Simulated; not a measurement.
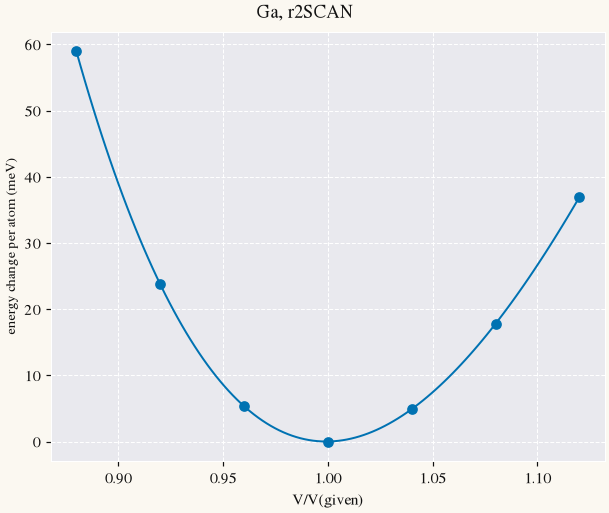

The figure shows the energy change per atom against V/V(given) for Ga, space group P6/mmm (No. 191).

Structure:
```yaml
crystal:
  lattice:
    - [4.60216, 0.00000, 0.00000]
    - [-2.30108, 3.98559, 0.00000]
    - [0.00000, 0.00000, 2.99501]
  atoms:
    - { symbol: Ga, position: [0.00000, 0.00000, 0.00000] }
    - { symbol: Ga, position: [0.33333, 0.66667, 0.50000] }
    - { symbol: Ga, position: [0.66667, 0.33333, 0.50000] }
```

Method: plane-wave DFT, scalar-relativistic PAW made under PBE with cores redone for the functional, no dispersion; the given relaxed cell is scaled uniformly, energy at zero smearing counts from the unscaled cell, pressure at the given Fermi-Dirac smearing is positive in compression. Level: r2SCAN, no spin polarisation.

wave cutoff 500 eV; smearing width 0.1 eV; k mesh 9×9×12.

V(given) is 18.31 Å³/atom.

This calculation gives: equilibrium volume 18.30 Å³/atom and bulk modulus 55.9 GPa.

Now the level changes from r2SCAN to PBE, each curve being scaled from that level's own relaxed cell. The second calculation uses wave cutoff 420 eV. Predict the effect.

The equilibrium volume rises from 18.30 to 19.36 Å³/atom (+5.8 %) and the bulk modulus falls from 55.9 to 45.9 GPa (−18 %).

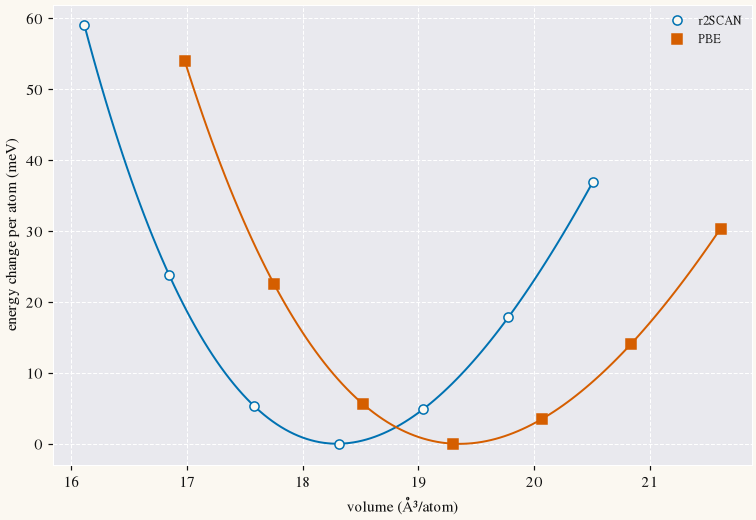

The two results together.

V0 and the bulk modulus come from third-order Birch–Murnaghan fits.

Wall times with 3 atoms in the input: PBE equation of state (7 runs), 5.8 to 11 s each; r2SCAN equation of state (7 runs), 15 to 26 s each. They ran on one thread of Intel Xeon Platinum 8259CL (Skylake/Cascade Lake). Launch command: `dft run input.yaml --threads 1 --pin off --max-ram 3584MiB --backend cpu --events-out ev --progress --plain --runs-dir out`. Each time covers all that its run computed. The hosts were shared, so the times are rough. The program was a development build.
